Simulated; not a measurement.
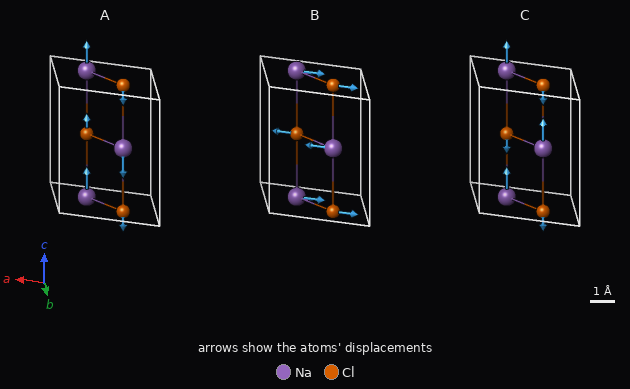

Modes of solid NaCl (a generated structure), space group P6₃/mmc (No. 194), at the zone centre (one member of each degenerate set). The blue arrows give the relative displacements of the atoms. The picture is a ball-and-stick view of the cell of the calculation, seen from a free direction.

These are results of DFT PBE, scalar-relativistic, plane waves, PAW, not measurements.

Frequencies are those without the non-analytic (LO–TO) term.

Q: Which are infrared-active and which Raman-active?

A: A is B₁g, silent by symmetry (neither infrared- nor Raman-active) (129 cm⁻¹). B is E₂g, Raman-active by symmetry (84 cm⁻¹). C is A₂u, infrared-active by symmetry (155 cm⁻¹). The crystal has a centre of inversion, so no mode is both.

Cost: the PBE phonon run behind this needed 2.5 min of wall time on one thread of Arm Neoverse V1, with a peak memory of 0.75 GiB. The host was shared, so the time is rough. The program was a development build.
